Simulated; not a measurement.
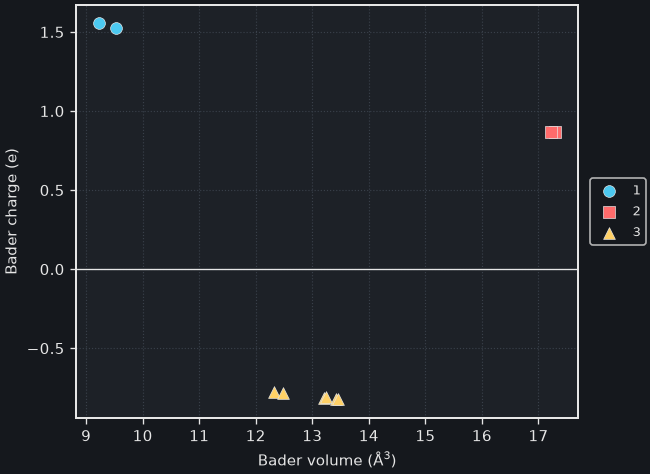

Bader charges of the atoms (positive: electrons lost), against the volumes of their basins.

System: KCrF3, space group P1 (No. 1), 10 atoms in the cell, a distorted cell; a = 5.75 Å, b = 5.68 Å, c = 5.63 Å, α = 65.84°, β = 60.14°, γ = 97.86°.

Level of theory: DFT with PBE, PAW plane waves, Ueff = 1.55 eV on Cr d, spin-polarised, 4×4×5 k mesh, Fermi-Dirac smearing of 0.1 eV.

**Which number is which element?**

1 is Cr; 2 is K; 3 is F. The Bader charges are Cr +1.54 e, K +0.87 e and F −0.80 e.

This magnetic state lies 5 meV an atom above the lowest one found. The atoms aren't at rest in this cell (largest force 1.6 eV/Å), so the relaxed material can differ. The cell is at 14 GPa in this functional.

The run behind this (10 atoms in its input) needed 86 s on 2 threads (processor not recorded). The program was a development build.
